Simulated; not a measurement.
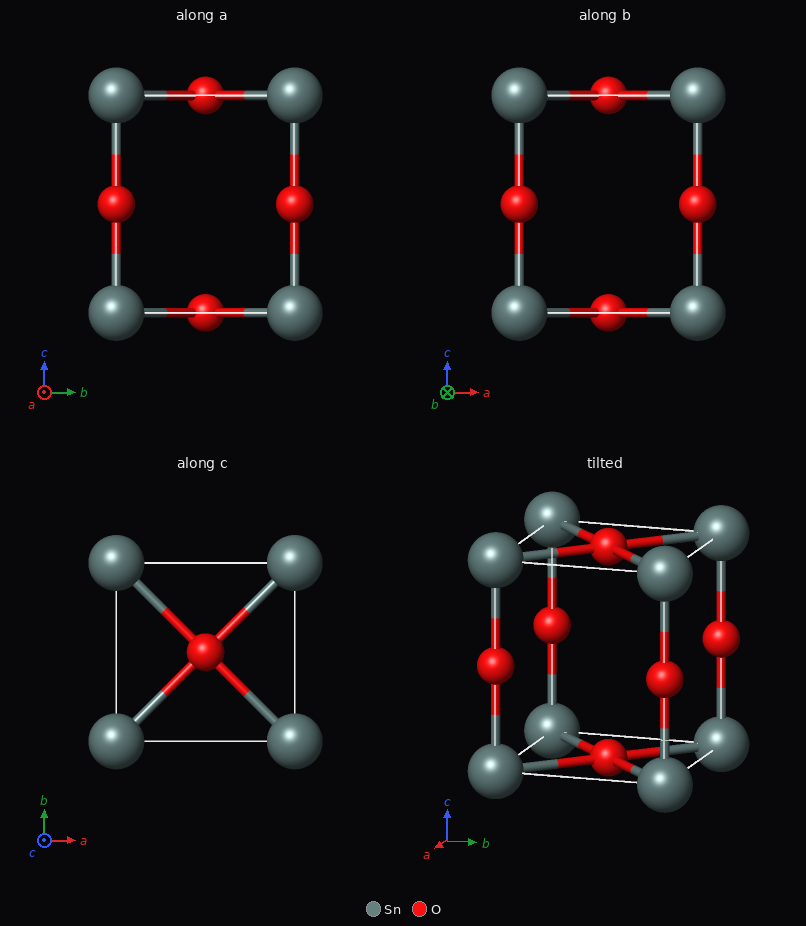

We look at a ball-and-stick model of the crystal along the a axis, along the b axis, along the c axis and slightly off an axis. One conventional unit cell is framed, with atoms on its boundary repeated.

Lattice parameters: a = 3.1498 Å, b = 3.1498 Å, c = 3.8387 Å, α = 90.000°, β = 90.000°, γ = 90.000°.

Set out the cell and atoms as a CIF with its space group and independent sites.

```cif
data_structure
_symmetry_space_group_name_H-M 'P 4/m m m'
_symmetry_Int_Tables_number 123
_cell_length_a 3.1498
_cell_length_b 3.1498
_cell_length_c 3.8387
_cell_angle_alpha 90.000
_cell_angle_beta 90.000
_cell_angle_gamma 90.000
_cell_volume 38.08
loop_
_atom_site_label
_atom_site_type_symbol
_atom_site_symmetry_multiplicity
_atom_site_Wyckoff_symbol
_atom_site_fract_x
_atom_site_fract_y
_atom_site_fract_z
_atom_site_occupancy
Sn1 Sn 1 a 0.0000 0.0000 0.0000 1
O1 O 1 b 0.0000 0.0000 0.5000 1
O2 O 1 c 0.5000 0.5000 0.0000 1
```

It goes back to a structure type filled with these elements by a generator (whether the compound takes this form wasn't checked). Earlier steps of the study may have refined or changed the cell and positions. An electronic-structure calculation with the program was run on it.

The PBE+D3(BJ) single point behind this (6 atoms in its input) took 8.2 s of wall time on one thread of Arm Neoverse V1, with a peak memory of 0.38 GiB. Command: `dft run input.yaml --threads 1 --pin off --max-ram 2560MiB --backend cpu --events-out ev --progress --plain --runs-dir out`. The host was shared, and the program was a development build.
